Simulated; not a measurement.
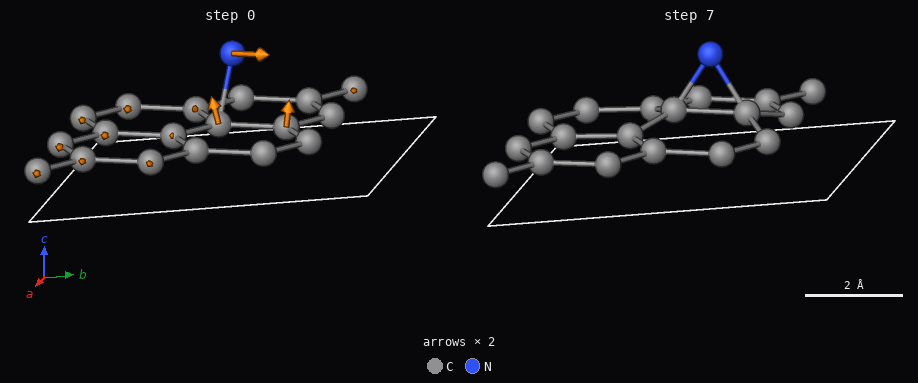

The structure of a slab of composition C18N before (left) and after (right) a relaxation, at one scale. The orange arrows give the displacements, 2 times their true length.

The picture is a ball-and-stick view of the cell of the calculation, outlined in the plane, without the vacuum (origin shifted), seen slightly off an axis.

It is N on graphene monolayer, set down by a guess. The run was meant to prepare an end point of a later path (adatom hop) calculation, from a guessed geometry; whether the relaxed structure still is that end point isn't judged here.

Theory: DFT LDA, scalar-relativistic, plane waves, PAW. Set-up: plane-wave cutoff 420 eV; k-point mesh 2 × 2 × 1; occupations gaussian; smearing width 0.05 eV; collinear spin; atoms relaxed in a fixed cell; force threshold 0.03 eV/Å; at most 60 steps.

**What changed between the two?**

The N atom moves most relative to the structure's centre: 0.49 Å within the plane. Largest moves by element: N 0.49 Å, C 0.31 Å. The cell stays as it was. Near-neighbour distances that change, for instance: C–N 1.887 → 1.433 Å, C–N 2.020 → 2.436 Å, C–C 1.424 → 1.533 Å, C–N 1.497 → 1.433 Å. New near contacts form: C–N (1.89 → 1.43 Å). Bond angles that change, for instance: C–C–N 87.5° → 114.7°, C–C–N 80.4° → 57.7°, C–C–N 102.2° → 114.7°. Over 7 geometry steps the energy falls by 1.477 eV per cell of the calculation. The largest force component goes from 1.9 to 0.0046 eV/Å.

Limits of the set-up: the k-point mesh may be coarse for a cell with partly filled bands; the periodic images lie only 7.4 Å apart, so the values are limited by the cell's size.

The LDA relaxation behind this (19 atoms in its input) needed 31 s (wall time) on 2 threads of Intel Xeon 6975P-C (Granite Rapids). Command: `dft run input.yaml --threads 2 --pin off --max-ram 5120MiB --backend cpu --events-out ev --progress --plain --runs-dir out`. The host was shared, so the time is rough. The program was a development build.
